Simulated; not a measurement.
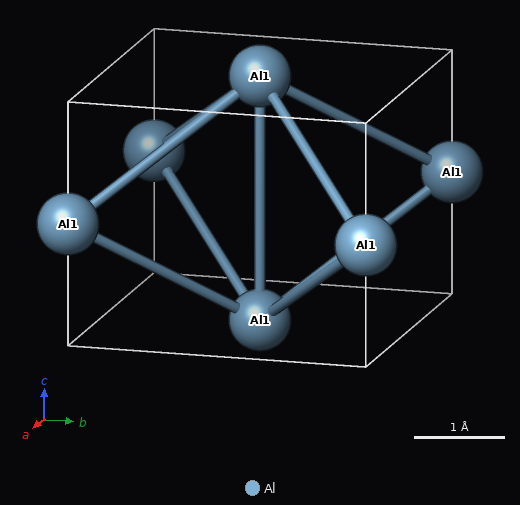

Fig. 1: The structure as given in the input (ball-and-stick view of the cell 2 times as large as that of the calculation, set on its symmetry axes, seen slightly off an axis; atoms are numbered from 1 in the order of the input). Near neighbours in the crystal (not all of them lie inside the picture): Al has 10 Al at 2.82 to 2.83 Å.

Run report: Al, single-point calculation

- system: Al (I4/mmm, 1 atom in the cell)
- method: DFT, r2SCAN, plane waves, PAW, no spin polarisation

The structure was made by a generator, so it may or may not be a known phase. Some settings of this run were made unusual or wrong on purpose. Figures and captions count atoms from 1; the log counts them from 0 in places.

**Input**
```yaml
crystal:
  lattice:
    - [-1.7367751077, 1.7367751077, 1.4093992063]
    - [1.7367751077, -1.7367751077, 1.4093992063]
    - [1.7367751077, 1.7367751077, -1.4093992063]
  atoms:
    - { symbol: Al, position: [0.5, 0.5, 0.0] }
basis:
  ecutwfc: 500
kpoints:
  mp_grid: { grid: [24, 23, 25] }
hamiltonian:
  xc: r2scan
scf:
  occupations: { method: gaussian, width: 0.1 }
  max_iter: 80
output:
  forces: true
  eigenvalues: true
  stress: true
```

Machine: 1 thread of AMD EPYC (Zen 5), 192 GiB of memory available, shared host.

Command:
```bash
dft run input.yaml --threads 1 --pin off --max-ram 3072MiB --backend cpu --events-out ev --progress --plain --runs-dir out
```

**The program's output**
```
Warning: crystal.symmetry: narrowed to the stabiliser of the k-point mesh — unitary ops 16 → 2; excluded 14 operations that carry a point of the 24×23×25 mesh (shift [0, 0, 0]) off the mesh (the run samples exactly the mesh kpoints.mp_grid names, as under crystal.symmetry.detect: false, and its converged state has the mesh's symmetry, not the crystal's; ε∞, the Born charges and the force constants of a linear response (`dielectric:` by the response, `phonons.method: dfpt`) are averaged over those of the crystal's operations that the state keeps within a tolerance, where `mesh_tensors`, `unaveraged_element` or `gamma_mean_max_change_ev_ang2` stands beside them; a row that `dielectric.field_direction` solves alone is averaged likewise, with nothing beside; a Γ-centred mesh of equal divisions is mapped onto itself by every operation and keeps the whole group, as does a half-shifted one under kpoints.further_shifts: images)
Engine: dft, x86_64-unknown-linux-gnu
Pseudopotentials: kind: paw
Pseudopotential: Al, paw, valence charge 3, recommended cutoff 500 eV (meta_gga), Al.paw
Functional definition: r2SCAN
  parameter k0 = 0.174
  parameter k1 = 0.065
  parameter a1 = 4.9479
  exchange = r2scan_x(k0 = k0, k1 = k1, a1 = a1)
  correlation = r2scan_c
Crystal: 1 atoms, lattice volume = 17.005 Å³
Basis set: ecut = 500 eV, 441 PW (Γ), exchange–correlation on 96×96×96 points (64 copies of the dense FFT grid, shifted against one another)
Bands: 6, of which v1, the nominal top of the filled ones, is band 2 counted from 1 (1 counted from 0)
Symmetry: 2 space group operations
k-points: 6901 of 13800
Non-local potential: Al, projectors of the file, l = 0: 2, l = 1: 2, l = 2: 1
PAW form: soft (Blöchl's): semilocal exchange-correlation on the pseudo side does not see the compensation charge
PAW frozen core: Al, regenerated for the run's functional (the file was generated under x = pbe(κ = 0.804, μ = 0.2195149727645171), c = pbe(β = 0.06672455060314922))
PAW one-centre angular grid: Al, 302 points (default); XC on 160 Gauss nodes
Initial density: superposition of atomic densities (neutral atoms: chi_scale 0, normalization atom), corrected by the library's trained network
Initial wavefunctions: pseudopotential atomic-orbital guess
Functional: x = r2scan, c = r2scan; τ floored in thin density (d = 2e-4 eV/Å³)
SCF iter   1: F=—  HF=-540.303494 eV  |F-HF|=—  |Δ(HF+E_count)|=         —  Δρ=4.03e-3  dr2=3.11e-3  dr2_τ=3.73e-3  ethr=1.77e-3  ⟨swp⟩=4.7  Hψ=368734  notcnv=0
preconditioner: auto → none  [metal: Δε(μ)=0.001 eV  Ē_g=13.869 eV  σ=0.100 eV  W_gap=0.01  n_scr=0 (ndim 8)  ℏωp=15.6 eV  f_vac=0.000  D(μ)=0.43/eV (n_scr^D=0)]
SCF iter   2: F=—  HF=-540.310806 eV  |F-HF|=—  |Δ(HF+E_count)|=   7.31e-3  Δρ=2.64e-3  dr2=1.34e-3  dr2_τ=2.68e-6  ethr=1.04e-4  ⟨swp⟩=3.0  Hψ=128291  notcnv=0  defer=2555
SCF iter   3: F=—  HF=-540.310730 eV  |F-HF|=—  |Δ(HF+E_count)|=   7.59e-5  Δρ=1.08e-3  dr2=2.24e-4  dr2_τ=3.69e-7  ethr=4.46e-5  ⟨swp⟩=1.0  Hψ=38432  notcnv=0  defer=2555
SCF iter   4: F=—  HF=-540.310715 eV  |F-HF|=—  |Δ(HF+E_count)|=   1.43e-5  Δρ=3.62e-4  dr2=2.47e-5  dr2_τ=2.24e-8  ethr=7.46e-6  ⟨swp⟩=1.0  Hψ=38432  notcnv=0  defer=2555
SCF iter   5: F=—  HF=-540.310715 eV  |F-HF|=—  |Δ(HF+E_count)|=   6.29e-7  Δρ=5.98e-5  dr2=6.54e-7  dr2_τ=5.38e-10  ethr=8.22e-7  ⟨swp⟩=1.0  Hψ=38432  notcnv=0  defer=2555
SCF iter   6: F=-540.310715 eV  HF=-540.310715 eV  |F-HF|=6.18e-10  |Δ(HF+E_count)|=   2.32e-8  Δρ=5.79e-6  dr2=5.90e-9  dr2_τ=7.30e-12  ethr=3.33e-9  ⟨swp⟩=5.8  Hψ=213805  notcnv=0
SCF 1 converged in 6 iterations: F = -540.310715 eV  dr2 = 5.90e-9
  greatest PAW one-centre occupation: 0.446 electrons in one spin orbital (limit 2), on the Al atom at site 0 (counted from 0), in its partial waves of l = 0
SCF converged after 6 iterations
Free energy (F): -540.310715 eV
Harris-Foulkes:  -540.310715 eV  (|F-HF|=6.18e-10)
Internal energy: -540.308567 eV  (E = F + TS)
E sigma→0 (E₀):  -540.309641 eV
Entropy (-TS):   -0.002148 eV (-2.148 meV/atom)
Fermi energy:    7.624326 eV
--- Per-component energies (eV) ---
  E_band       = 9.067734
  E_kinetic    = 22.558515
  E_local      = 9.574537  (includes V_loc(G=0)·N_el)
  E_nonlocal   = 9.650111
  E_hartree    = 0.122961
  E_xc         = -36.464527
  E_vxc        = -30.850109  (∫ρ·V_xc dr)
  E_paw        = -473.041845  (= ΣΔE_a)
  E_vpaw       = -3.349488  (= ΣTr[D̂ρ^β])
  E_aug_tail   = -0.000001  (compensation charges beyond the density's cutoff)
  E_vtau       = 1.238254  (kinetic-family band-sum trace: ∫τ·v_τ [+ j·A + Jᵃ·Aᵃ] dr)
  E_ewald      = -72.648209
  E_core_change = -0.060108  (= ΣΔE_core)
  E_smearing   = -0.002148  (= −TS)
  E_closure    = -0.000000  (closes the sum)
  Σ components = -540.310715   (vs F -540.310715, Δ=0.00e0)
--- Forces (eV/Å), atoms counted from 1 ---
  atom   1  Al     0.00000000     0.00000000     0.00000000
  max |Σ_I F_I| component: 0.00e0 eV/Å
--- Stress (GPa, compression-positive) ---
       -2.960430      -0.020458       0.154431
       -0.020458      -3.099941      -0.062379
        0.154431      -0.062379      -2.848640
  P = ⅓ Tr σ = -2.9697 GPa (-29.697 kbar)
--- Band table (eV; the first three rows and the last of 6901) ---
  k-point 0: bands = ["-3.9846", "18.4026", "20.6885", "20.6887", "21.5525", "23.9788"]
  k-point 1: bands = ["-3.9428", "17.7768", "20.4944", "20.7199", "22.2952", "23.6689"]
  k-point 2: bands = ["-3.8177", "16.4489", "20.4490", "20.8134", "23.1044", "23.3685"]
  k-point 6900: bands = ["2.2141", "2.7602", "18.5703", "20.4870", "20.9275", "22.4830"]
```

**Outcome**

| quantity | value |
| --- | --- |
| outcome | converged |
| space group (tolerance 0.01 Å) | I4/mmm (139) |
| electrons treated | 3 |
| free energy | −540.3107 eV |
| Fermi energy | 7.624 eV |
| gap on the k-point mesh | none (metallic) |
| pressure | −2.97 GPa |
| largest force (length of the vector) | under 0.001 eV/Å |
| wall time | 44 s |
| peak memory | 1.5 GiB |

**Notes**

A setting was made wrong on purpose: a mesh that breaks the symmetry (`kpoints.mp_grid.grid`). It hardly changed the energy here: the run converged to that of the sound run within 1 meV per atom. Warnings of the run: the k-point mesh lowers the symmetry that the run can use.
